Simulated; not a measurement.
System: zincblende AlAs, space group F-43m, 2 atoms in the primitive cell, relaxed with r2SCAN, then under +3 % hydrostatic strain; cubic a = 5.848 Å. Run without spin-orbit coupling: r2SCAN, built-in PAW set, 8×8×8 k mesh, 500 eV cutoff, fixed occupations. Run with it: r2SCAN, built-in PAW set, 8×8×8 k mesh, 500 eV cutoff, fixed occupations. Neither carries moments.

Without spin-orbit coupling the direct gap is 1.89 eV at Γ.

What does spin-orbit coupling change near the gap?

The threefold valence top at Γ (six states with spin) splits into a fourfold level on top and a twofold one 0.28 eV below it, the split-off level. The vertical gap goes from 1.89 to 1.80 eV at Γ. A third of the splitting is 0.09 eV, which accounts for the change at Γ: the fourfold level rises by about that much. The smallest gap over all k points computed narrows from 1.89 eV (valence top at Γ, conduction bottom at Γ) to 1.80 eV.

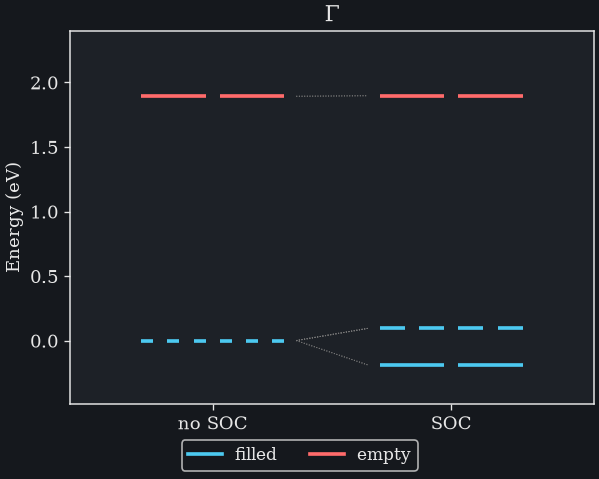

Levels at Γ, each bar one state with spin counted. Zero is the valence top without spin-orbit coupling, and the two sets are aligned on the mean of the six top valence states at Γ.

The PAW data sets were made with another functional. LDA, GGA and most meta-GGA functionals understate gaps.

Time and hardware: of two timed runs behind this (inputs of 2 atoms), the shorter took 2.2 s of wall time and the longer 6.7 s, on 2 threads of AMD EPYC 7R13 (Zen 3), plus one NVIDIA H100 GPU for one of the runs. For example: r2SCAN single point, 2.2 s on 2 threads. The hosts were shared with other jobs. The program was a development build.
